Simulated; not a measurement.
**Cd in Cu(111), 2x2: scattering by a point defect**

How strong a scatterer is Cd in Cu(111), 2x2, and does relaxation matter?

Main program and level: unnamed code; plane-wave DFT, PBE, PAW files; ballistic transport by layer matching (Landauer), zero bias; PAW set soft_1, in the first sound run; inputs show where later runs differ.

### 1. The structure

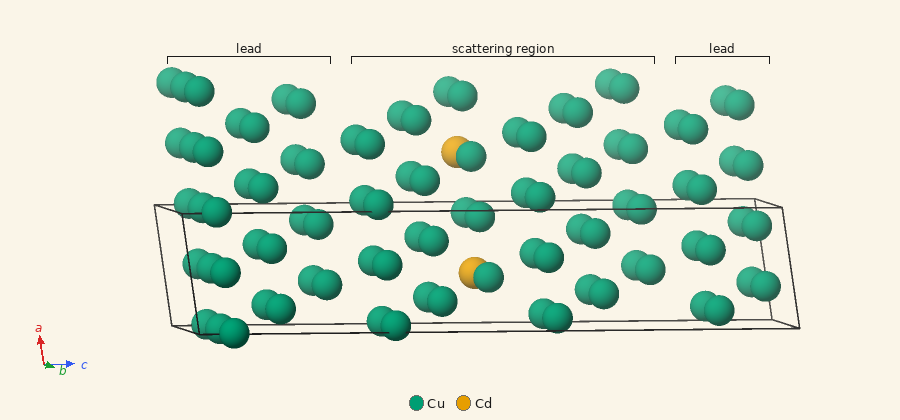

The starting structure, seen from the side, with the c axis across the page (copper teal, cadmium orange). 2×1×1 cells are drawn. Some periodic images of atoms are drawn too.

The cell holds 44 atoms: 43 Cu and 1 Cd. Its edges and angles: a = 5.112 Å, b = 5.112 Å, c = 23.005 Å, α = 86.8°, β = 93.2°, γ = 120.0°. It derives from Cu. Regions: lead, 24 atoms (24 Cu); scattering region, 20 atoms (19 Cu and 1 Cd). The structure is stacked along c, and the current runs across the ab planes.

### 2. Transmission at ideal sites

The defect sits in one plane of the supercell, all atoms on ideal sites; the layers about the cell's end are the lead. The mesh across the current, 12×12, is finer than the density's, because channels open and close sharply across the zone. Energies from -0.1 to 0.1 eV in steps of 0.05 eV are too few for the program's thermal sum, so it prints no conductance; for a metal the transmission near the Fermi level serves, at a fraction of the cost.

input.yaml

```yaml
crystal:
  lattice:
    - [5.1123254594, 0.0, 0.0]
    - [-2.5561627297, 4.4274037203, 0.0]
    - [-1.2780813649, 0.73790062, 22.9580794202]
  atoms:
    - { symbol: Cu, position: [0.0075757576, 0.9924242424, 0.0454545455] }
    - { symbol: Cu, position: [0.0075757576, 0.4924242424, 0.0454545455] }
    - { symbol: Cu, position: [0.5075757576, 0.9924242424, 0.0454545455] }
    - { symbol: Cu, position: [0.5075757576, 0.4924242424, 0.0454545455] }
    - { symbol: Cu, position: [0.1893939394, 0.3106060606, 0.1363636364] }
    - { symbol: Cu, position: [0.1893939394, 0.8106060606, 0.1363636364] }
    - { symbol: Cu, position: [0.6893939394, 0.3106060606, 0.1363636364] }
    - { symbol: Cu, position: [0.6893939394, 0.8106060606, 0.1363636364] }
    - { symbol: Cu, position: [0.3712121212, 0.1287878788, 0.2272727273] }
    - { symbol: Cu, position: [0.3712121212, 0.6287878788, 0.2272727273] }
    - { symbol: Cu, position: [0.8712121212, 0.1287878788, 0.2272727273] }
    - { symbol: Cu, position: [0.8712121212, 0.6287878788, 0.2272727273] }
    - { symbol: Cu, position: [0.053030303, 0.946969697, 0.3181818182] }
    - { symbol: Cu, position: [0.053030303, 0.446969697, 0.3181818182] }
    - { symbol: Cu, position: [0.553030303, 0.946969697, 0.3181818182] }
    - { symbol: Cu, position: [0.553030303, 0.446969697, 0.3181818182] }
    - { symbol: Cu, position: [0.2348484848, 0.2651515152, 0.4090909091] }
    - { symbol: Cu, position: [0.2348484848, 0.7651515152, 0.4090909091] }
    - { symbol: Cu, position: [0.7348484848, 0.2651515152, 0.4090909091] }
    - { symbol: Cu, position: [0.7348484848, 0.7651515152, 0.4090909091] }
    - { symbol: Cd, position: [0.4166666667, 0.0833333333, 0.5] }
    - { symbol: Cu, position: [0.4166666667, 0.5833333333, 0.5] }
    - { symbol: Cu, position: [0.9166666667, 0.0833333333, 0.5] }
    - { symbol: Cu, position: [0.9166666667, 0.5833333333, 0.5] }
    - { symbol: Cu, position: [0.0984848485, 0.9015151515, 0.5909090909] }
    - { symbol: Cu, position: [0.0984848485, 0.4015151515, 0.5909090909] }
    - { symbol: Cu, position: [0.5984848485, 0.9015151515, 0.5909090909] }
    - { symbol: Cu, position: [0.5984848485, 0.4015151515, 0.5909090909] }
    - { symbol: Cu, position: [0.2803030303, 0.2196969697, 0.6818181818] }
    - { symbol: Cu, position: [0.2803030303, 0.7196969697, 0.6818181818] }
    - { symbol: Cu, position: [0.7803030303, 0.2196969697, 0.6818181818] }
    - { symbol: Cu, position: [0.7803030303, 0.7196969697, 0.6818181818] }
    - { symbol: Cu, position: [0.4621212121, 0.0378787879, 0.7727272727] }
    - { symbol: Cu, position: [0.4621212121, 0.5378787879, 0.7727272727] }
    - { symbol: Cu, position: [0.9621212121, 0.0378787879, 0.7727272727] }
    - { symbol: Cu, position: [0.9621212121, 0.5378787879, 0.7727272727] }
    - { symbol: Cu, position: [0.1439393939, 0.8560606061, 0.8636363636] }
    - { symbol: Cu, position: [0.1439393939, 0.3560606061, 0.8636363636] }
    - { symbol: Cu, position: [0.6439393939, 0.8560606061, 0.8636363636] }
    - { symbol: Cu, position: [0.6439393939, 0.3560606061, 0.8636363636] }
    - { symbol: Cu, position: [0.3257575758, 0.1742424242, 0.9545454545] }
    - { symbol: Cu, position: [0.3257575758, 0.6742424242, 0.9545454545] }
    - { symbol: Cu, position: [0.8257575758, 0.1742424242, 0.9545454545] }
    - { symbol: Cu, position: [0.8257575758, 0.6742424242, 0.9545454545] }
kpoints:
  mp_grid: { grid: [5, 5, 1] }
hamiltonian:
  xc: pbe
  pseudopotentials: { kind: paw, paw: { folder: soft_1 } }
scf:
  occupations: { method: fermi_dirac, width: 0.1 }
output:
  transmission: { leads: [[0, 4]], kmesh: [12, 12], e_range: [-0.1, 0.1], de: 0.05 }
  write_potential: true
  write_density: true
  volumetric_format: npy
  elf: true
```

On the command line:

```
$ dft run input.yaml --threads 4 --pin off --max-ram 15360MiB --backend cpu --events-out ev --progress --plain --runs-dir out
```

Numbers of over 12 decimals in the logs are rounded to 6 here.

Output:

```text
Engine: dft, x86_64-unknown-linux-gnu
Pseudopotentials: kind: paw
Pseudopotential: Cu, paw, valence charge 19, recommended cutoff 420 eV (normal), soft_1/Cu.paw
Pseudopotential: Cd, paw, valence charge 20, recommended cutoff 420 eV (normal), soft_1/Cd.paw
Functional definition: PBE
  parameter kappa = 0.804
  parameter beta = 0.066725
  exchange = pbe_x(kappa = kappa, mu = beta*pi^2/3)
  correlation = pbe_c(beta = beta)
Crystal: 44 atoms, lattice volume = 519.641 Å³
Basis set: ecut = 420 eV, 10219 PW (Γ)
Bands: 503, of which v1, the nominal top of the filled ones, is band 419 counted from 1 (418 counted from 0)
Symmetry: 4 space group operations
Space group: C2/m (ITA 12), of the structure as read, at distance tolerance 8.0e-5 Å
k-points: 9 of 25
Non-local potential: Cu, projectors of the file, l = 0: 3, l = 1: 2, l = 2: 3, l = 3: 1
Non-local potential: Cd, projectors of the file, l = 0: 3, l = 1: 2, l = 2: 2, l = 3: 1
PAW form: soft (Blöchl's): semilocal exchange-correlation on the pseudo side does not see the compensation charge
PAW one-centre angular grid: Cu, 590 points (default); XC on 64 Gauss nodes
PAW one-centre angular grid: Cd, 590 points (default); XC on 64 Gauss nodes
Initial density: superposition of atomic densities (chi_scale 0.1, normalization cell, long waves 10 % of neutral atoms (reshape's long-wave potential 1.10 eV rms, cloud 2.76 Å wide))
Initial wavefunctions: pseudopotential atomic-orbital guess
Functional: x = pbe(κ = 0.804, μ = 0.219515), c = pbe(β = 0.066725)
SCF iter   1: F=—  HF=-293187.536954 eV  |F-HF|=—  |Δ(HF+E_count)|=         —  Δρ=3.09e-1  dr2=1.27e3  ethr=3.10e-3  ⟨swp⟩=4.7  Hψ=13460  notcnv=0  defer=22
preconditioner: auto → Kerker (q_TF=auto, 2.954 Å⁻¹)  [metal: Δε(μ)=0.006 eV  Ē_g=9.447 eV  σ=0.100 eV  W_gap=0.01  n_scr=240 (ndim 8)  ℏωp=35.9 eV  f_vac=0.000  D(μ)=36.18/eV (n_scr^D=374)]
SCF iter   2: F=—  HF=-293149.479278 eV  |F-HF|=—  |Δ(HF+E_count)|=    3.81e1  Δρ=1.06e-1  dr2=4.66e2  ethr=3.10e-3  ⟨swp⟩=2.0  Hψ=8490  notcnv=0  defer=505
SCF iter   3: F=—  HF=-293141.111082 eV  |F-HF|=—  |Δ(HF+E_count)|=    8.37e0  Δρ=6.18e-2  dr2=1.71e2  ethr=3.10e-3  ⟨swp⟩=2.2  Hψ=7036  notcnv=0  defer=544
SCF iter   4: F=—  HF=-293137.666668 eV  |F-HF|=—  |Δ(HF+E_count)|=    3.44e0  Δρ=2.88e-2  dr2=1.00e2  ethr=3.10e-3  ⟨swp⟩=2.6  Hψ=6229  notcnv=0  defer=544
SCF iter   5: F=—  HF=-293137.947110 eV  |F-HF|=—  |Δ(HF+E_count)|=   2.80e-1  Δρ=2.53e-2  dr2=7.55e1  ethr=3.10e-3  ⟨swp⟩=1.2  Hψ=5213  notcnv=0  defer=546
SCF iter   6: F=—  HF=-293136.951774 eV  |F-HF|=—  |Δ(HF+E_count)|=   9.95e-1  Δρ=1.14e-2  dr2=2.38e1  ethr=3.10e-3  ⟨swp⟩=2.1  Hψ=4080  notcnv=0  defer=547
SCF iter   7: F=—  HF=-293136.491159 eV  |F-HF|=—  |Δ(HF+E_count)|=   4.61e-1  Δρ=1.02e-2  dr2=4.61e0  ethr=2.85e-3  ⟨swp⟩=1.3  Hψ=5215  notcnv=0  defer=558
SCF iter   8: F=—  HF=-293136.589824 eV  |F-HF|=—  |Δ(HF+E_count)|=   9.87e-2  Δρ=7.33e-3  dr2=1.68e0  ethr=5.51e-4  ⟨swp⟩=2.0  Hψ=4000  notcnv=0  defer=563
SCF iter   9: F=—  HF=-293136.558724 eV  |F-HF|=—  |Δ(HF+E_count)|=   3.11e-2  Δρ=3.25e-3  dr2=4.29e-1  ethr=2.01e-4  ⟨swp⟩=1.1  Hψ=3959  notcnv=0  defer=563
SCF iter  10: F=—  HF=-293136.553550 eV  |F-HF|=—  |Δ(HF+E_count)|=   5.17e-3  Δρ=6.57e-4  dr2=2.50e-2  ethr=5.12e-5  ⟨swp⟩=1.0  Hψ=3958  notcnv=0  defer=563
SCF iter  11: F=—  HF=-293136.553259 eV  |F-HF|=—  |Δ(HF+E_count)|=   2.92e-4  Δρ=3.95e-4  dr2=6.21e-3  ethr=2.98e-6  ⟨swp⟩=1.9  Hψ=4118  notcnv=0  defer=565
SCF iter  12: F=—  HF=-293136.553200 eV  |F-HF|=—  |Δ(HF+E_count)|=   5.85e-5  Δρ=1.48e-4  dr2=7.34e-4  ethr=7.42e-7  ⟨swp⟩=1.0  Hψ=4101  notcnv=0  defer=565
SCF iter  13: F=—  HF=-293136.553141 eV  |F-HF|=—  |Δ(HF+E_count)|=   5.94e-5  Δρ=2.16e-4  dr2=2.98e-4  ethr=8.77e-8  ⟨swp⟩=2.0  Hψ=5434  notcnv=0  defer=565
SCF iter  14: F=—  HF=-293136.553120 eV  |F-HF|=—  |Δ(HF+E_count)|=   2.06e-5  Δρ=3.53e-5  dr2=2.13e-5  ethr=3.57e-8  ⟨swp⟩=2.0  Hψ=5674  notcnv=0  defer=565
SCF iter  15: F=—  HF=-293136.552984 eV  |F-HF|=—  |Δ(HF+E_count)|=   1.36e-4  Δρ=2.36e-5  dr2=7.04e-6  ethr=2.54e-9  ⟨swp⟩=2.2  Hψ=6455  notcnv=0  defer=568
SCF iter  16: F=—  HF=-293136.552984 eV  |F-HF|=—  |Δ(HF+E_count)|=   2.41e-7  Δρ=1.64e-5  dr2=3.39e-6  ethr=8.41e-10  ⟨swp⟩=2.1  Hψ=5974  notcnv=0  defer=568
SCF iter  17: F=—  HF=-293136.552984 eV  |F-HF|=—  |Δ(HF+E_count)|=   3.24e-7  Δρ=5.50e-6  dr2=5.62e-7  ethr=4.05e-10  ⟨swp⟩=2.0  Hψ=5872  notcnv=0  defer=568
SCF iter  18: F=-293136.552984 eV  HF=-293136.552984 eV  |F-HF|=6.90e-8  |Δ(HF+E_count)|=   6.26e-8  Δρ=3.18e-6  dr2=6.07e-8  ethr=1.19e-11  ⟨swp⟩=6.3  Hψ=17839  notcnv=0
SCF 1 converged in 18 iterations: F = -293136.552984 eV  dr2 = 6.07e-8
  greatest PAW one-centre occupation: 1.000 electrons in one spin orbital (limit 2), on the Cd atom at site 20 (counted from 0), in its partial waves of l = 0
transmission: 151 of 1505 steps passed
transmission: 303 of 1505 steps passed
[...]
transmission: 1505 of 1505 steps passed
SCF converged after 18 iterations
Free energy (F): -293136.552984 eV
Harris-Foulkes:  -293136.552984 eV  (|F-HF|=6.90e-8)
Internal energy: -293136.051657 eV  (E = F + TS)
E sigma→0 (E₀):  -293136.302320 eV
Entropy (-TS):   -0.501327 eV (-11.394 meV/atom)
Fermi energy:    16.617701 eV
--- Per-component energies (eV) ---
  E_band       = -15926.648397
  E_kinetic    = 11706.414797
  E_local      = -195572.245026  (includes V_loc(G=0)·N_el)
  E_nonlocal   = 38375.616864
  E_hartree    = 83008.896965
  E_xc         = -3130.743283
  E_vxc        = -4037.116667  (∫ρ·V_xc dr)
  E_paw        = -82133.183567  (= ΣΔE_a)
  E_vpaw       = -32417.198130  (= ΣTr[D̂ρ^β])
  E_aug_tail   = 0.044525  (compensation charges beyond the density's cutoff)
  E_ewald      = -145390.852931
  E_smearing   = -0.501327  (= −TS)
  E_closure    = 0.000000  (closes the sum)
  Σ components = -293136.552984   (vs F -293136.552984, Δ=0.00e0)
--- Band table (eV; the first three rows and the last of 9) ---
  k-point 0: bands = [... 415 lower, 16.7917, 16.8044, 17.1302, 17.1308, 17.1710, 17.1714, 17.4084, 17.4115, ... 80 higher]
  k-point 1: bands = [... 415 lower, 16.3019, 16.3876, 16.4607, 16.5530, 16.5633, 16.6079, 16.7316, 16.8716, ... 80 higher]
  k-point 2: bands = [... 415 lower, 16.3799, 16.4150, 16.4945, 16.5583, 16.6643, 16.9388, 16.9679, 17.0209, ... 80 higher]
  k-point 8: bands = [... 415 lower, 16.4040, 16.4146, 16.4553, 16.4586, 16.6815, 16.6819, 16.8268, 16.8299, ... 80 higher]
--- Transmission ---
  basis      : 199 plane waves across, 35 finite elements along
  points     : 43, standing for a mesh of 12 x 12
  energies   : 5 from -0.100000 to 0.100000 eV about the Fermi level, 0.050000 eV apart; the leads are filled to 0.000000 eV, and channels, transmission and decay are at 0.000000 eV
  crystal 0  : Cu4, at the sites [0, 4], period 2.0871 Å, over 20.87 Å; its Hamiltonian steps by up to 1.3 meV
    offset         : up to 0.0000 Å between an atom of the period and one for which it stands
    channels       : 3.145833e0 a spin
    conductance    : none, the energies end too early or step too widely for 300 K: set another output.transmission.e_range or a lower de, or, where they end at an eighth of basis.ecutwfc, a higher one
  junction   : crystal 0 to crystal 0, 0.70 to 21.57 Å
    transmission   : 3.093385e0 a spin
    conductance    : none, the energies end too early or step too widely for 300 K: set another output.transmission.e_range or a lower de, or, where they end at an eighth of basis.ecutwfc, a higher one
```

The job ended after 6.6 min (4 threads of Intel Xeon Platinum 8259CL at 2.50GHz (Skylake/Cascade Lake), shared host; peak memory 5.2 GiB; 23 min of CPU time).

In the SCF lines HF is the Harris–Foulkes energy and dr2 the Hartree energy of the density residual, in eV; the loop may stop once dr2 is under the threshold and the program's other checks hold. Hψ counts applications of the Hamiltonian.

This run has no spin polarisation although its electron count is odd.

This step gave:

```
free energy                                    : -293136.5530 eV
energy at zero smearing                        : -293136.3023 eV
Fermi energy                                   : 16.62 eV
cell area                                      : 22.63 Å²
transmission per spin nearest the Fermi level  : 3.093
open channels per spin nearest the Fermi level : 3.146
step of the lead's potential                   : 1.3 meV
```

Per spin. Table of transmission, zone mean by energy, zero at the Fermi level:

```
energy (eV)  transmission, zone mean
    -0.1000                     3.08
    -0.0500                     3.09
     0.0000                     3.09
     0.0500                     3.10
     0.1000                     3.10
```

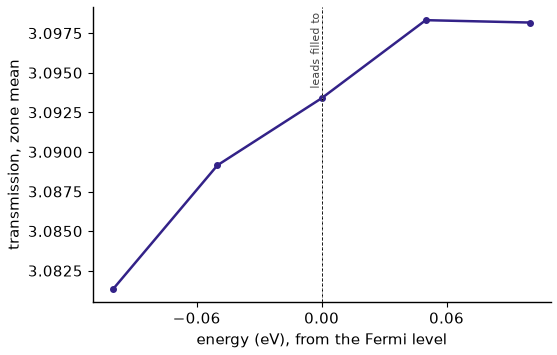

Transmission, zone mean, plotted against energy.

Per spin. The open channels, zone mean, lead stays at 3.15 for energy from -0.1 to 0.1 eV.

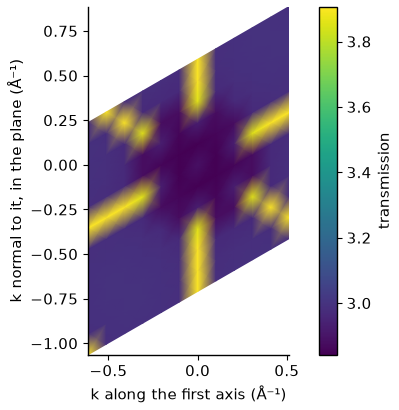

Transmission over k1 and k2. At 0.0000 eV from the Fermi level.

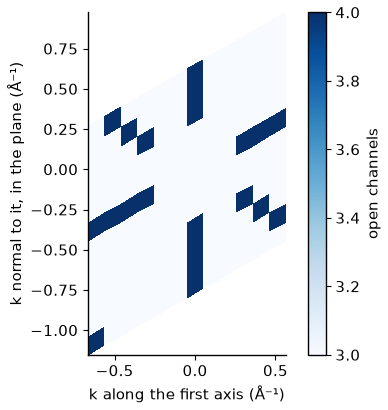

Open channels over k1 and k2. At 0.0000 eV from the Fermi level.

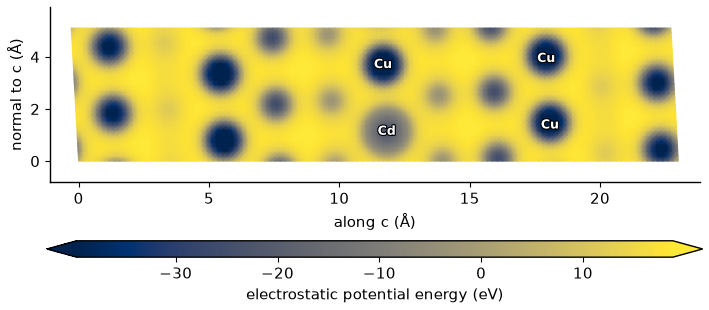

Electrostatic potential energy in the ca plane at fractional y = 0.083, with atoms of Cd and Cu within 0.2 Å of it. With pseudopotentials it is smooth inside the atoms' cores, unlike the true potential. The map starts off the cell's origin, so that atoms lie inside it.

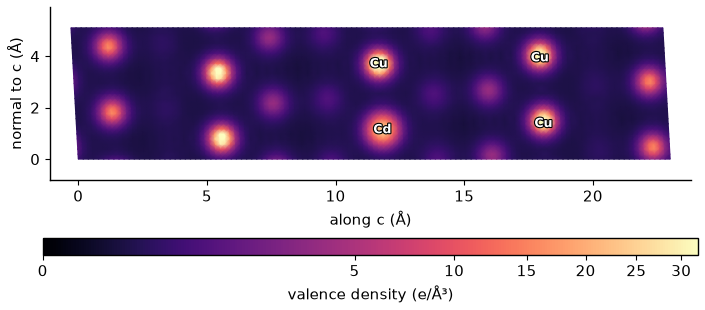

Valence density in the ca plane at fractional y = 0.083, with atoms of Cd and Cu within 0.2 Å of it. It is the smooth field of the valence electrons, not physical close to the nuclei. The map starts off the cell's origin, so that atoms lie inside it. The colour scale is stretched toward low values.

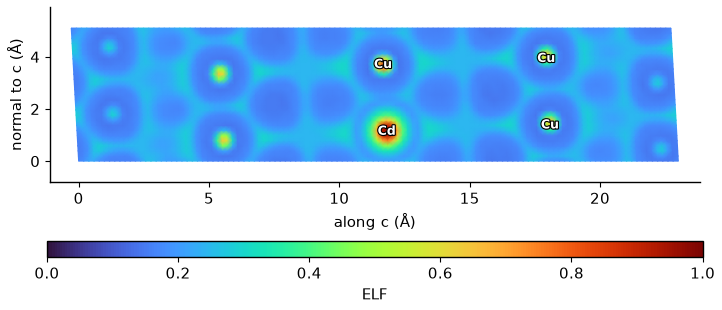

ELF in the ca plane at fractional y = 0.083, with atoms of Cd and Cu within 0.2 Å of it. It is the smooth field of the valence electrons, not physical close to the nuclei. The map starts off the cell's origin, so that atoms lie inside it.

Over the solved energies the transmission per spin lies between 3.08 and 3.10, out of 3.15 channels of the lead on average (up to 3.15).

### 3. Resistance at ideal sites

This step: plane-wave DFT, PBE, PAW files; ballistic transport by layer matching (Landauer), zero bias; area resistance of the defect plane and resistivity an atomic per cent; PAW set soft_1.

Numbers from this step:

```
area resistance                                                                                 : 0.01567 fΩ m²
T over the leads' mean channel count                                                            : 0.9834
resistivity per at.% scaled from this dense plane, with the factor 3/4 for isotropic scattering : 0.2253 µΩ cm
```

Averaged over the energies near the Fermi level, 98.3 % of the channels pass, which makes 0.0157 fΩ m².

By hand, with T and the leads' channels N averaged over the energies near the Fermi level: RA = A (h/2e²)(1/T − 1/N) = 22.63×10⁻²⁰ m² × 12 906 Ω × (1/3.094 − 1/3.146) = 0.0157 fΩ m². Per atomic per cent: RA × A / V_atom × 0.01 × 3/4 = 0.225 µΩ cm, with the host's V_atom = 11.81 Å³.

(Part 1 of 3 ends here.)

[Logs are printed without paths, hosts, clocks, repeated set-up lines and the standing remarks that a program may print on its own settings, such as how far it seeks lower states.]

[Hosts, paths, dates, database ids (printed as entryN), source tags and the programs' standing remarks are cut or masked in the printed files.]
